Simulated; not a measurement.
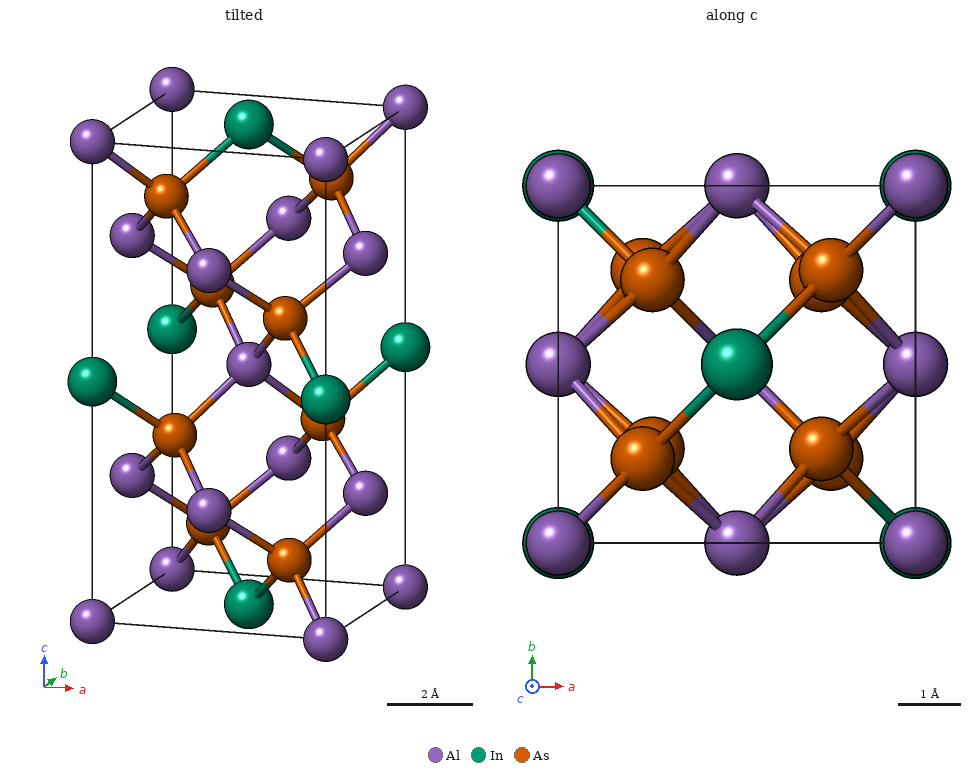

Shown here is a ball-and-stick view of the crystal, taken slightly off an axis and along the c axis. The conventional unit cell is drawn as a box. Cell: a = 5.84 Å, b = 5.84 Å, c = 11.66 Å, α = 90.00°, β = 90.00°, γ = 90.00°.

The initial geometry was a structure type filled with these elements by a generator (whether the compound takes this form wasn't checked). Earlier steps of the study, as a rule a relaxation of our own, may have changed the cell and positions, so they can lie some per cent off the listed ones. It was run through an electronic-structure code as a DFT input.

Q: Caption:

A: The material is Al₃InAs₄. The symmetry is that of I-42m (No. 121), on a body-centred tetragonal lattice. One cell contains 6 Al, 2 In, 8 As, 16 atoms in all. The Al atoms are each bonded to four As in a tetrahedral arrangement at about 2.5 Å. Each In atom has four As in a tetrahedral arrangement at about 2.7 Å around it. Each As atom has three Al and one In in a distorted tetrahedral arrangement (about 2.5 Å to Al, 2.7 Å to In) around it. The bonds build a three-dimensional framework.

Level of theory and settings: unnamed code, DFT PBE, scalar-relativistic, plane waves, PAW, a plane-wave cutoff of 420 eV, k-points about 0.19 Å⁻¹ apart, Gaussian smearing of 0.02 eV, no spin polarisation.

Q: Is the electronic structure metallic or gapped?

A: A semiconductor at this level, with a gap of 1.15 eV, direct.

Q: List the Bader charges.

A: Al +1.94 e; In +0.74 e; As -1.64 e.

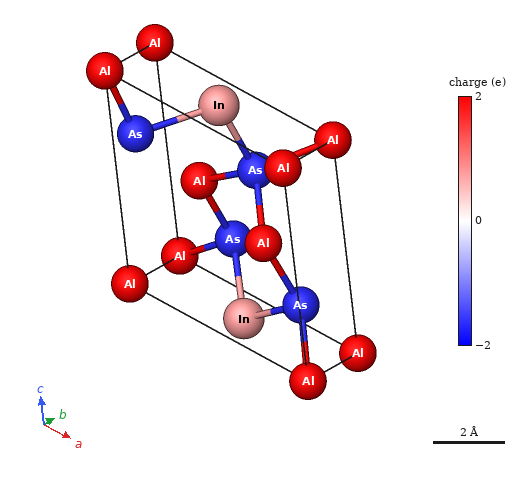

The atoms coloured by those charges. The run's cell of 8 atoms is drawn in a reduced setting, so axes and origin can differ from the first picture.

Q: Is the structure in equilibrium?

A: Yes. All forces vanish to within 0.01 eV/Å. The pressure is 0.0 GPa, close to zero.

The PBE single point behind this (8 atoms in its input) took 11 min of wall time on one thread of Intel Xeon at 2.5 GHz (Skylake/Cascade Lake), with a peak memory of 1.3 GiB. The command was `dft run input.yaml --threads 1 --pin off --max-ram 2560MiB --backend cpu --events-out ev --progress --plain --runs-dir out`. The host was shared, so the time is rough. The program was a development build.
